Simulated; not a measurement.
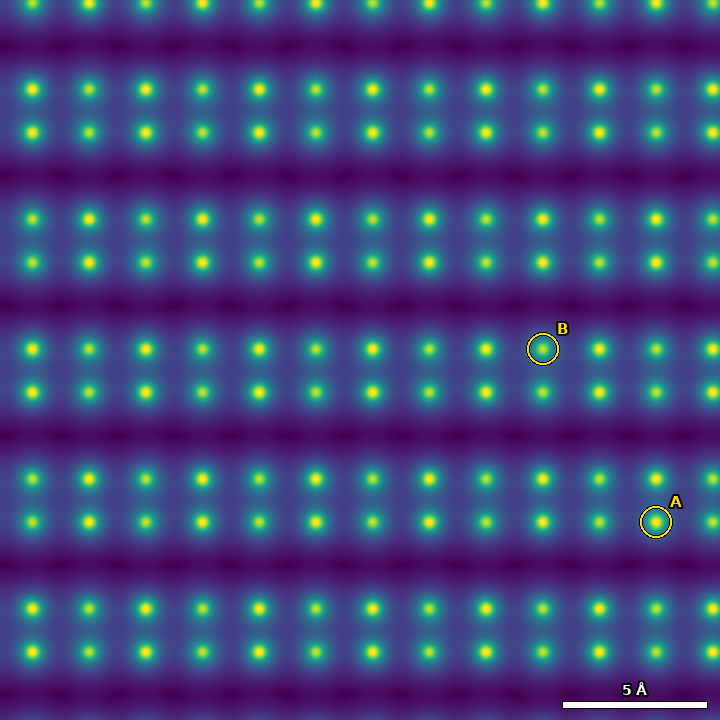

Projected-potential map of YSb (P6_3/mmc, No. 194) along [101]. Computed as the sum of neutral-atom potentials (tabulated electron scattering factors, B = 0.3 Å²) projected along the beam and smoothed by 0.25 Å; brighter is more positive. The display is stretched by a gamma of 0.6; percentages refer to the linear signal. Structure used: the end point of a relaxation at fixed volume with DFT PBEsol, scalar-relativistic, plane waves, PAW; the starting structure was generated, so it need not be a known form of this composition.

```
CELL_PARAMETERS angstrom
5.25310 0.00000 0.00000
-2.62655 4.54932 0.00000
0.00000 0.00000 6.07438
ATOMIC_POSITIONS crystal
Y 0.66667 0.33333 0.75000
Y 0.33333 0.66667 0.25000
Sb 0.66667 0.33333 0.25000
Sb 0.33333 0.66667 0.75000
```

Question: What lies under each ring?

Answer: A: Sb (1 Sb per 8.03 Å along the beam; the brightest kind). B: Y (1 Y per 8.03 Å along the beam; about 80 % of the brightest peak). Brightness is counted from the darkest point of the image.

The PBEsol fixed-volume relaxation behind this (4 atoms in its input) took 13 s on 4 threads (processor not recorded). Launch command: `dft run input.yaml --threads 4 --pin off --max-ram 4096MiB --backend cpu --events-out ev --progress --plain --runs-dir out`. The program was a development build.
